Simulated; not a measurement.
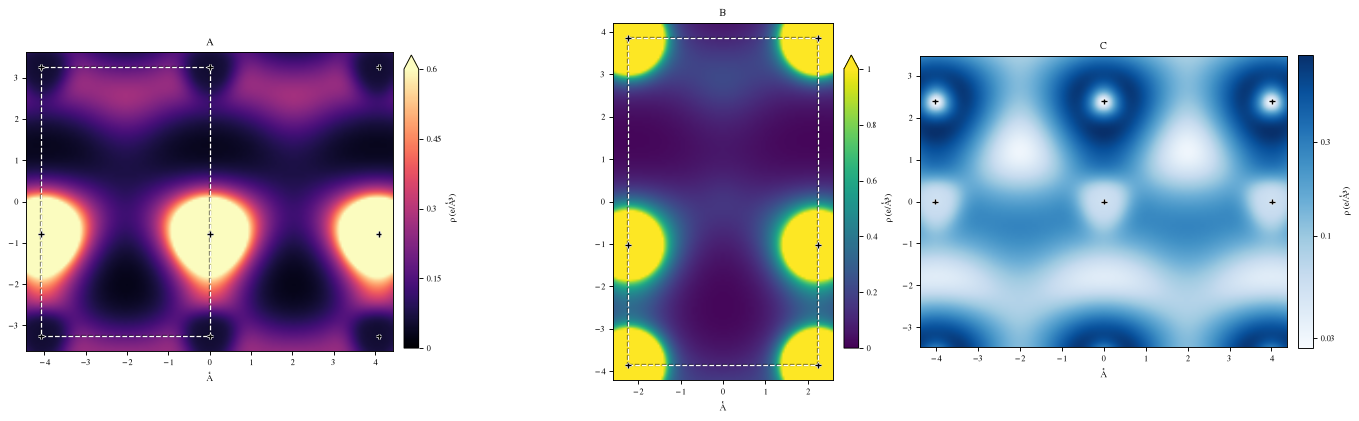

The valence electron density of 3 systems, each on a plane through atoms (crosses mark nuclei in the plane).

The calculation used DFT, HSE06, plane waves, PAW.

System 1: InSb, the (100) plane of the conventional cell. Space group P6₃mc; started from the wurtzite prototype, which need not be the ambient phase; changed on purpose from its base cell (epitaxial xy strain -3.0%).

```
In Sb
1.0
     4.48597    0.00000    0.00000
    -2.24299    3.88497    0.00000
     0.00000    0.00000    7.72422
In Sb
2 2
Direct
  0.33333 0.66667 0.00432
  0.66667 0.33333 0.50432
  0.33333 0.66667 0.37068
  0.66667 0.33333 0.87068
```

System 2: AlP, the (010) plane of the conventional cell. Space group P6₃mc; started from the wurtzite prototype, which need not be the ambient phase; changed on purpose from its base cell (epitaxial xy strain +4.0%); computed pressure about −5 GPa in this cell.

```
Al P
1.0
     4.02123    0.00000    0.00000
    -2.01062    3.48249    0.00000
     0.00000    0.00000    6.24208
Al P
2 2
Direct
  0.33333 0.66667 0.99631
  0.66667 0.33333 0.49631
  0.33333 0.66667 0.37869
  0.66667 0.33333 0.87869
```

System 3: AlAs, the (100) plane of the conventional cell. Space group P6₃mc; started from the wurtzite prototype, which need not be the ambient phase; changed on purpose from its base cell (epitaxial xy strain +2.0%); computed pressure about −2 GPa in this cell.

```
CELL_PARAMETERS angstrom
4.08712 0.00000 0.00000
-2.04356 3.53955 0.00000
0.00000 0.00000 6.53118
ATOMIC_POSITIONS crystal
Al 0.33333 0.66667 0.99832
Al 0.66667 0.33333 0.49832
As 0.33333 0.66667 0.37668
As 0.66667 0.33333 0.87668
```

Question: Match each panel to its system.

Answer: Panel A is system 3, AlAs: the plane holds Al and As. Al–As (2.47 Å): ρ is about 0.48 e/Å³ halfway. Panel B is system 1, InSb: the plane holds In and Sb. In–Sb (2.83 Å): ρ at the midpoint is about 0.36 e/Å³. Panel C is system 2, AlP: the plane holds Al and P. Al–P (2.39 Å): the density is about 0.52 e/Å³ at the midpoint.

Cost: 3 timed runs behind this (HSE06 single point; inputs of 4 atoms) took 24 to 40 s of wall time each, on one NVIDIA H100 GPU, with 2 threads of AMD EPYC 7R13 (Zen 3). The hosts were shared, and the program was a development build.
